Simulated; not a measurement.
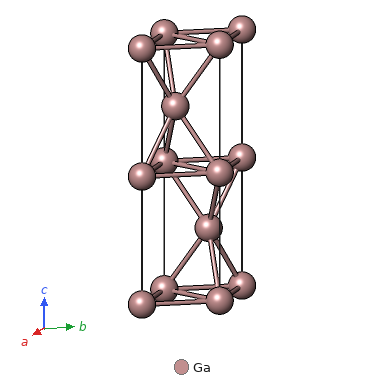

System: Ga, space group P6_3/mmc (No. 194). The picture shows the conventional cell.

Starting cell:
```
CELL_PARAMETERS angstrom
3.03144 0.00000 0.00000
-1.51572 2.62530 0.00000
0.00000 0.00000 9.89911
ATOMIC_POSITIONS crystal
Ga 0.00000 0.00000 0.00000
Ga 0.00000 0.00000 0.50000
Ga 0.33333 0.66667 0.25000
Ga 0.66667 0.33333 0.75000
```

How it was computed, with an electronic-structure code: plane-wave DFT, scalar-relativistic PAW made under PBE with cores redone for the functional, no dispersion; the given relaxed cell is scaled uniformly, energy at zero smearing counts from the unscaled cell, pressure at the given Fermi-Dirac smearing is positive in compression. Level: RPBE, no spin polarisation.

wave cutoff 420 eV; smearing width 0.1 eV; k mesh 13×13×4.

V(given) is 19.70 Å³/atom.

What does the calculation give for the energy change per atom and pressure against V/V(given)? The V/V(given) takes the values 0.88, 0.92, 0.96, 1.00, 1.04, 1.08, 1.12.

A third-order Birch–Murnaghan fit gives V0 = 19.70 Å³/atom, B0 = 43 GPa and B′ = 4.8. The energy change per atom is 48.78 meV at V/V(given) 0.88 and 30.49 meV at 1.12; the lowest computed point is at V/V(given) 1.00 (0.00 meV), in a single well. The pressure falls from 7.52 GPa at V/V(given) 0.88 to −3.65 GPa at 1.12, and changes sign near 1.00.

| V/V(given) | energy change per atom (meV) | pressure (GPa) |
| --- | --- | --- |
| 0.88 | 48.78 | 7.52 |
| 0.92 | 19.91 | 4.43 |
| 0.96 | 4.60 | 1.98 |
| 1.00 | 0.00 | 0.05 |
| 1.04 | 3.89 | −1.48 |
| 1.08 | 14.52 | −2.70 |
| 1.12 | 30.49 | −3.65 |

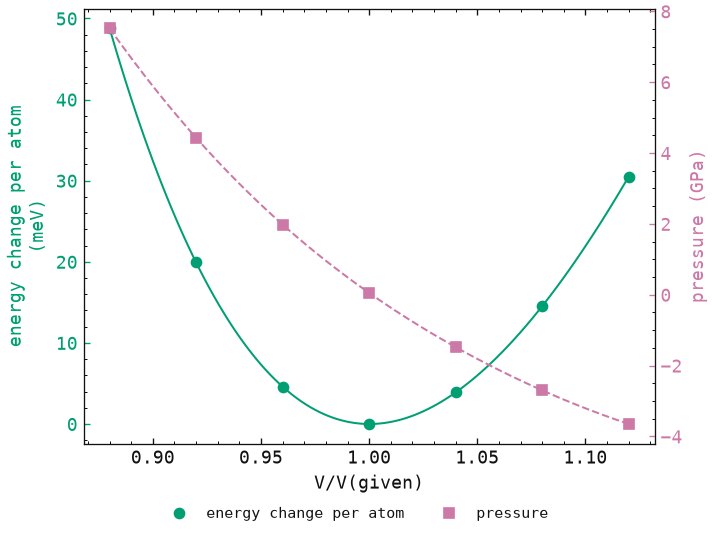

Timing: 7 timed runs behind this (RPBE equation of state; inputs of 4 atoms) needed 3.6 to 5.4 s of wall time each (median 4.7 s), on 2 threads of Intel Xeon Platinum 8375C (Ice Lake). The hosts were shared, so the times are rough. The program was a development build.
